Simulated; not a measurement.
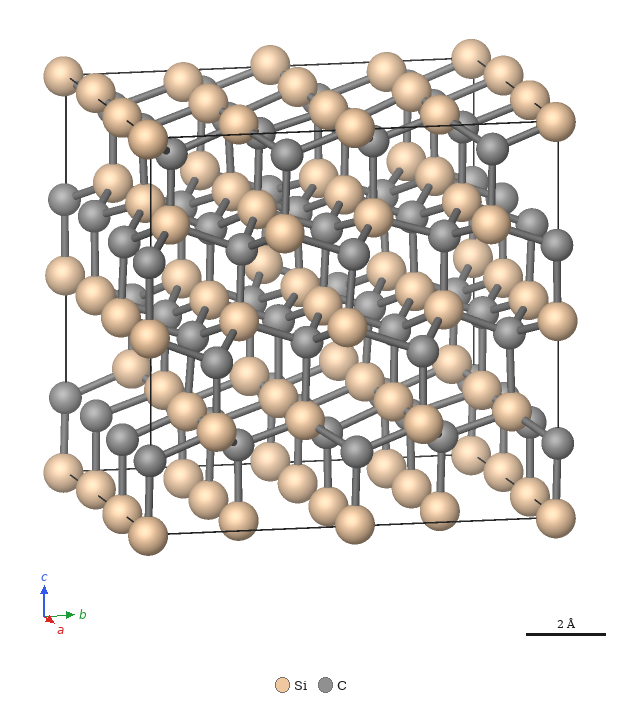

*The structure (ball-and-stick view of the cell of the calculation, seen slightly off an axis).*

Single-point calculation, with input and output: Si48C48 (part 1 of 2)

System: Si48C48 (96 atoms in the cell).
Method: DFT, r2SCAN, PAW, plane waves.

The structure was built on a prototype by a generator.

## The input
```yaml
crystal:
  lattice:
    - [9.234204, 0.000000, 0.000000]
    - [0.000000, 10.662740, 0.000000]
    - [0.000000, 0.000000, 10.247238]
  atoms:
    - { symbol: Si, position: [0.001550, 0.997819, 0.495391] }
    - { symbol: Si, position: [0.338062, 0.002129, 0.498443] }
    - { symbol: Si, position: [0.166043, 0.249178, 0.502911] }
    - { symbol: Si, position: [0.002401, 0.482483, 0.502479] }
    - { symbol: Si, position: [0.668198, 0.996047, 0.495460] }
    - { symbol: Si, position: [0.498419, 0.247964, 0.501863] }
    - { symbol: Si, position: [0.336978, 0.504749, 0.496754] }
    - { symbol: Si, position: [0.170978, 0.750574, 0.499998] }
    - { symbol: Si, position: [0.840770, 0.250381, 0.502120] }
    - { symbol: Si, position: [0.666906, 0.491362, 0.503453] }
    - { symbol: Si, position: [0.499539, 0.752180, 0.501625] }
    - { symbol: Si, position: [0.835105, 0.753413, 0.508946] }
    - { symbol: Si, position: [0.999216, 0.162000, 0.252423] }
    - { symbol: Si, position: [0.329439, 0.172102, 0.250872] }
    - { symbol: Si, position: [0.174125, 0.414095, 0.250392] }
    - { symbol: Si, position: [0.006955, 0.667651, 0.251089] }
    - { symbol: Si, position: [0.667277, 0.158205, 0.251319] }
    - { symbol: Si, position: [0.509775, 0.415347, 0.248218] }
    - { symbol: Si, position: [0.330499, 0.664760, 0.250599] }
    - { symbol: Si, position: [0.166131, 0.912664, 0.257910] }
    - { symbol: Si, position: [0.832861, 0.413206, 0.244320] }
    - { symbol: Si, position: [0.670111, 0.664257, 0.254347] }
    - { symbol: Si, position: [0.509135, 0.914422, 0.246821] }
    - { symbol: Si, position: [0.828314, 0.921931, 0.243006] }
    - { symbol: Si, position: [0.167903, 0.080316, 0.751733] }
    - { symbol: Si, position: [0.002868, 0.328094, 0.746227] }
    - { symbol: Si, position: [0.493394, 0.091830, 0.752390] }
    - { symbol: Si, position: [0.334947, 0.336955, 0.745718] }
    - { symbol: Si, position: [0.170088, 0.584713, 0.741949] }
    - { symbol: Si, position: [0.004349, 0.834380, 0.747110] }
    - { symbol: Si, position: [0.834938, 0.082332, 0.752229] }
    - { symbol: Si, position: [0.665442, 0.330899, 0.753292] }
    - { symbol: Si, position: [0.503376, 0.577708, 0.753612] }
    - { symbol: Si, position: [0.334137, 0.835397, 0.762071] }
    - { symbol: Si, position: [0.836538, 0.580681, 0.748679] }
    - { symbol: Si, position: [0.666405, 0.832503, 0.749544] }
    - { symbol: Si, position: [0.998688, 0.994104, 0.997333] }
    - { symbol: Si, position: [0.331515, 0.004384, 0.007737] }
    - { symbol: Si, position: [0.169762, 0.252680, 0.998639] }
    - { symbol: Si, position: [0.000320, 0.501039, 0.003818] }
    - { symbol: Si, position: [0.669940, 0.999010, 0.999578] }
    - { symbol: Si, position: [0.498371, 0.245895, 0.997573] }
    - { symbol: Si, position: [0.324200, 0.501059, 0.999906] }
    - { symbol: Si, position: [0.167214, 0.751950, 0.001773] }
    - { symbol: Si, position: [0.839318, 0.249193, 0.998490] }
    - { symbol: Si, position: [0.672716, 0.504141, 0.997169] }
    - { symbol: Si, position: [0.489457, 0.746410, 0.002813] }
    - { symbol: Si, position: [0.829182, 0.744888, 0.999735] }
    - { symbol: C, position: [0.993605, 0.999961, 0.185324] }
    - { symbol: C, position: [0.332170, 0.005388, 0.193409] }
    - { symbol: C, position: [0.159793, 0.248048, 0.186511] }
    - { symbol: C, position: [0.003326, 0.505300, 0.187274] }
    - { symbol: C, position: [0.664908, 0.000467, 0.186113] }
    - { symbol: C, position: [0.504359, 0.252762, 0.191168] }
    - { symbol: C, position: [0.336968, 0.501173, 0.186536] }
    - { symbol: C, position: [0.167920, 0.745194, 0.189735] }
    - { symbol: C, position: [0.828392, 0.249801, 0.187952] }
    - { symbol: C, position: [0.671693, 0.500376, 0.183054] }
    - { symbol: C, position: [0.498234, 0.740269, 0.190139] }
    - { symbol: C, position: [0.827307, 0.750560, 0.187218] }
    - { symbol: C, position: [0.008885, 0.994608, 0.687844] }
    - { symbol: C, position: [0.327432, 0.001517, 0.696380] }
    - { symbol: C, position: [0.166317, 0.247999, 0.683335] }
    - { symbol: C, position: [0.998012, 0.498487, 0.684804] }
    - { symbol: C, position: [0.667241, 0.004559, 0.685163] }
    - { symbol: C, position: [0.493766, 0.252852, 0.680800] }
    - { symbol: C, position: [0.331427, 0.496059, 0.685540] }
    - { symbol: C, position: [0.154066, 0.743817, 0.688566] }
    - { symbol: C, position: [0.832297, 0.258402, 0.681761] }
    - { symbol: C, position: [0.665454, 0.501234, 0.695956] }
    - { symbol: C, position: [0.495696, 0.746153, 0.688602] }
    - { symbol: C, position: [0.832488, 0.755433, 0.693691] }
    - { symbol: C, position: [0.000092, 0.162266, 0.426696] }
    - { symbol: C, position: [0.333410, 0.175277, 0.437909] }
    - { symbol: C, position: [0.163461, 0.419112, 0.435715] }
    - { symbol: C, position: [0.001571, 0.667276, 0.433484] }
    - { symbol: C, position: [0.673627, 0.171026, 0.439044] }
    - { symbol: C, position: [0.499677, 0.417526, 0.442282] }
    - { symbol: C, position: [0.340394, 0.674358, 0.439362] }
    - { symbol: C, position: [0.169248, 0.919053, 0.434928] }
    - { symbol: C, position: [0.828402, 0.419158, 0.439913] }
    - { symbol: C, position: [0.665292, 0.668152, 0.433980] }
    - { symbol: C, position: [0.498774, 0.918932, 0.440288] }
    - { symbol: C, position: [0.827419, 0.915957, 0.440805] }
    - { symbol: C, position: [0.175273, 0.078630, 0.941402] }
    - { symbol: C, position: [0.991517, 0.336523, 0.941676] }
    - { symbol: C, position: [0.501974, 0.081003, 0.939673] }
    - { symbol: C, position: [0.342342, 0.325609, 0.931735] }
    - { symbol: C, position: [0.163286, 0.582660, 0.939809] }
    - { symbol: C, position: [0.000340, 0.838740, 0.935924] }
    - { symbol: C, position: [0.832546, 0.085626, 0.930645] }
    - { symbol: C, position: [0.663416, 0.336671, 0.944479] }
    - { symbol: C, position: [0.496979, 0.582498, 0.931531] }
    - { symbol: C, position: [0.329050, 0.832274, 0.939537] }
    - { symbol: C, position: [0.825997, 0.581548, 0.939637] }
    - { symbol: C, position: [0.666783, 0.834989, 0.938475] }
  symmetry: { detect: false }
kpoints:
  mp_grid: { grid: [1, 1, 1], shift: [0.25, 0.25, 0.25] }
hamiltonian:
  xc: r2scan
scf:
  occupations: { method: fermi_dirac, width: 0.01 }
output:
  forces: true
  eigenvalues: true
  populations: true
  eigenstates: { kpoints: [[0.25, 0.25, 0.25]], e_range: [-6.0, 6.0], localisation: true }
```

## What the program printed
```
Pseudopotentials: kind: paw
Functional definition: r2SCAN
  parameter k0 = 0.174
  parameter k1 = 0.065
  parameter a1 = 4.9479
  exchange = r2scan_x(k0 = k0, k1 = k1, a1 = a1)
  correlation = r2scan_c
Crystal: 96 atoms, lattice volume = 1008.963 Å³
Basis set: ecut = 500 eV, 25575 PW (Γ), exchange–correlation on 288×320×300 points (64 copies of the dense FFT grid, shifted against one another)
Bands: 288, of which v1, the nominal top of the filled ones, is band 192 counted from 1 (191 counted from 0)
Symmetry: 1 space group operations
k-points: 1
Non-local potential: Si, projectors of the file, l = 0: 2, l = 1: 2, l = 2: 2
Non-local potential: C, projectors of the file, l = 0: 2, l = 1: 2, l = 2: 1
PAW form: soft (Blöchl's): semilocal exchange-correlation on the pseudo side does not see the compensation charge
PAW frozen core: Si, regenerated for the run's functional (the file was generated under x = pbe(κ = 0.804, μ = 0.2195149727645171), c = pbe(β = 0.06672455060314922))
PAW frozen core: C, regenerated for the run's functional (the file was generated under x = pbe(κ = 0.804, μ = 0.2195149727645171), c = pbe(β = 0.06672455060314922))
PAW one-centre angular grid: Si, 302 points (default); XC on 160 Gauss nodes
PAW one-centre angular grid: C, 302 points (default); XC on 239 of its mesh's 2573 points in the sphere
Initial density: superposition of atomic densities (neutral atoms: chi_scale 0, normalization atom), corrected by the library's trained network
Initial wavefunctions: pseudopotential atomic-orbital guess
Functional: x = r2scan, c = r2scan; τ floored in thin density (d = 2e-4 eV/Å³)
SCF iter   1: F=—  HF=-42775.198655 eV  |F-HF|=—  |Δ(HF+E_count)|=         —  Δρ=5.93e-3  dr2=2.50e-1  dr2_τ=8.99e0  ethr=1.77e-3  ⟨swp⟩=6.0  Hψ=1209  notcnv=0  defer=81
preconditioner: auto → Resta (q_TF=auto, 2.323 Å⁻¹)  ε∞=4.3  [insulator: Δε(μ)=2.916 eV  Ē_g=12.571 eV  σ=0.010 eV  W_gap=1.00  n_scr=218 (ndim 8)  ℏωp=22.9 eV  f_vac=0.000  D(μ)=0.00/eV (n_scr^D=0)  ε∞_Penn≈4.3]
SCF iter   2: F=—  HF=-42777.234571 eV  |F-HF|=—  |Δ(HF+E_count)|=    2.04e0  Δρ=4.56e-3  dr2=1.38e-1  dr2_τ=1.94e-3  ethr=6.51e-5  ⟨swp⟩=3.0  Hψ=532  notcnv=0  defer=92
SCF iter   3: F=—  HF=-42777.215872 eV  |F-HF|=—  |Δ(HF+E_count)|=   1.87e-2  Δρ=9.11e-4  dr2=8.64e-3  dr2_τ=9.33e-4  ethr=3.60e-5  ⟨swp⟩=2.0  Hψ=381  notcnv=0  defer=92
SCF iter   4: F=—  HF=-42777.216493 eV  |F-HF|=—  |Δ(HF+E_count)|=   6.21e-4  Δρ=2.66e-4  dr2=5.05e-4  dr2_τ=5.02e-5  ethr=2.25e-6  ⟨swp⟩=2.0  Hψ=392  notcnv=0  defer=92
SCF iter   5: F=—  HF=-42777.218688 eV  |F-HF|=—  |Δ(HF+E_count)|=   2.19e-3  Δρ=6.93e-5  dr2=3.04e-5  dr2_τ=2.54e-6  ethr=1.31e-7  ⟨swp⟩=2.0  Hψ=340  notcnv=0  defer=92
SCF iter   6: F=—  HF=-42777.217683 eV  |F-HF|=—  |Δ(HF+E_count)|=   1.00e-3  Δρ=2.70e-5  dr2=5.80e-6  dr2_τ=3.07e-7  ethr=7.93e-9  ⟨swp⟩=2.0  Hψ=387  notcnv=0  defer=92
SCF iter   7: F=-42777.217684 eV  HF=-42777.217684 eV  |F-HF|=1.79e-8  |Δ(HF+E_count)|=   1.42e-6  Δρ=2.91e-6  dr2=8.06e-8  dr2_τ=6.05e-9  ethr=2.60e-11  ⟨swp⟩=13.0  Hψ=2031  notcnv=0
SCF 1 converged in 7 iterations: F = -42777.217684 eV  dr2 = 8.06e-8
  greatest PAW one-centre occupation: 0.670 electrons in one spin orbital (limit 2), on the C atom at site 52 (counted from 0), in its partial waves of l = 0
NSCF: frozen V_eff on 1 k-points
SCF converged after 7 iterations
Free energy (F): -42777.217684 eV
Harris-Foulkes:  -42777.217684 eV  (|F-HF|=1.79e-8)
Internal energy: -42777.217684 eV  (E = F + TS)
E sigma→0 (E₀):  -42777.217684 eV
Fermi energy:    10.703335 eV
--- Per-component energies (eV) ---
  E_band       = 1159.065463
  E_kinetic    = 6492.357280
  E_local      = -5076.967992  (includes V_loc(G=0)·N_el)
  E_nonlocal   = 2413.269565
  E_hartree    = 1587.623041
  E_xc         = -4851.973368
  E_vxc        = -5676.870360  (∫ρ·V_xc dr)
  E_paw        = -29770.688982  (= ΣΔE_a)
  E_vpaw       = -434.983125  (= ΣTr[D̂ρ^β])
  E_aug_tail   = 0.000408  (compensation charges beyond the density's cutoff)
  E_vtau       = 267.012472  (kinetic-family band-sum trace: ∫τ·v_τ [+ j·A + Jᵃ·Aᵃ] dr)
  E_ewald      = -13565.979714
  E_core_change = -4.857922  (= ΣΔE_core)
  E_smearing   = -0.000000  (= −TS)
  E_closure    = 0.000000  (closes the sum)
  Σ components = -42777.217684   (vs F -42777.217684, Δ=0.00e0)
```

Cost: the r2SCAN single point behind this (96 atoms in its input) took 6.3 s of wall time on one NVIDIA GB300 GPU, with 8 threads of Arm Neoverse V2. The host was shared, and the program was a development build.
